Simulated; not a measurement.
Cd₂TeSe (space group R3m, No. 160): the input geometry of an electronic-structure calculation (not necessarily at equilibrium); the starting structure was generated, so it need not be a known form of this composition.

```
CELL_PARAMETERS angstrom
4.49063 0.00000 0.00000
-2.24532 3.88900 0.00000
0.00000 0.00000 21.99016
ATOMIC_POSITIONS crystal
Se 0.00000 0.00000 0.00093
Te 0.33333 0.66667 0.16560
Cd 0.33333 0.66667 0.03654
Cd 0.66667 0.33333 0.21360
Se 0.66667 0.33333 0.33426
Te 0.00000 0.00000 0.49894
Cd 0.00000 0.00000 0.36987
Cd 0.33333 0.66667 0.54693
Se 0.33333 0.66667 0.66760
Te 0.66667 0.33333 0.83227
Cd 0.66667 0.33333 0.70320
Cd 0.00000 0.00000 0.88026
```

Bonds are taken as Cd–Se below 3 Å and Cd–Te below 3.2 Å. Simplification: prune 0- and 1-connected atoms, fold 2-connected ones into links.

What net does this leave?

The result is a uninodal 4-connected, three-periodic net: Se, Te and Cd are 4-connected nodes. It is the dia net, known from diamond, zinc blende and cristobalite. It is a single net, without interpenetration.

```json
{"node": "Se, Te and Cd", "links": "4", "point symbol": "6⁶", "coordination sequence": "4 12 24 42 64"}
```

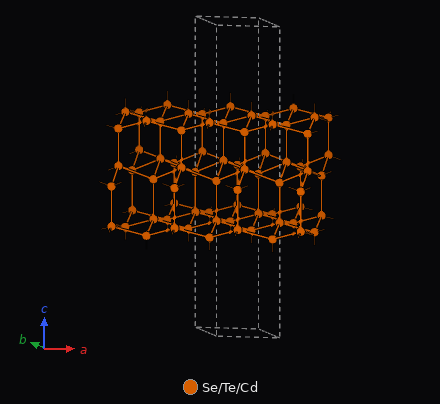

Nodes are coloured by topological kind. Short stubs are edges that leave the cut-out.

Timing: the PBE single point behind this (4 atoms in its input) needed 2 s on 4 threads of Arm Neoverse V1. Command: `dft run input.yaml --threads 4 --pin off --max-ram 3686MiB --backend cpu --events-out ev --progress --plain --runs-dir out`. The host was shared with other jobs. The program was a development build.
